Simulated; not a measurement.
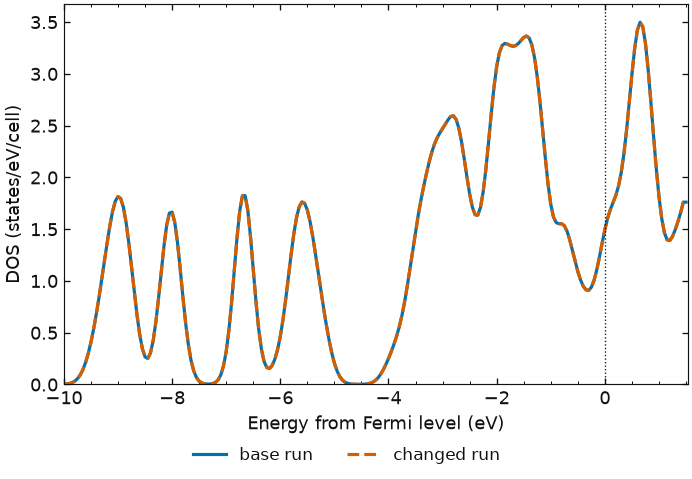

Densities of states of two runs on CaSi, space group Cmcm (No. 63), 4 atoms in the cell, each from its own Fermi level, built from the levels of each run's k mesh with Gaussians 0.4 eV wide, which blur the band edges.

Base run: DFT with PBE, PAW plane waves, no spin polarisation, 4×4×5 k mesh, 420 eV cutoff, Fermi-Dirac smearing of 0.11 eV.

The second run changes scf.algorithm from the default to direct_min and scf.lower_state_search from the default to standard.

Q: What do the changes do to the electronic structure?

A: Almost nothing at this scale: the two curves lie nearly on top of each other. Both runs have no gap on their mesh. The free energy is unchanged within 0.1 meV an atom.

On the base run: The structure was built from a prototype or by substitution, so it need not be a known phase. The atoms aren't at rest in this cell (largest force 0.7 eV/Å), so the relaxed material can differ.

Time and hardware: of two timed runs behind this (inputs of 4 atoms), the shorter needed 2.7 s of wall time and the longer 9.3 s, on one thread of Intel Xeon Platinum 8175M (Skylake/Cascade Lake). The hosts were shared with other jobs. The program was a development build.
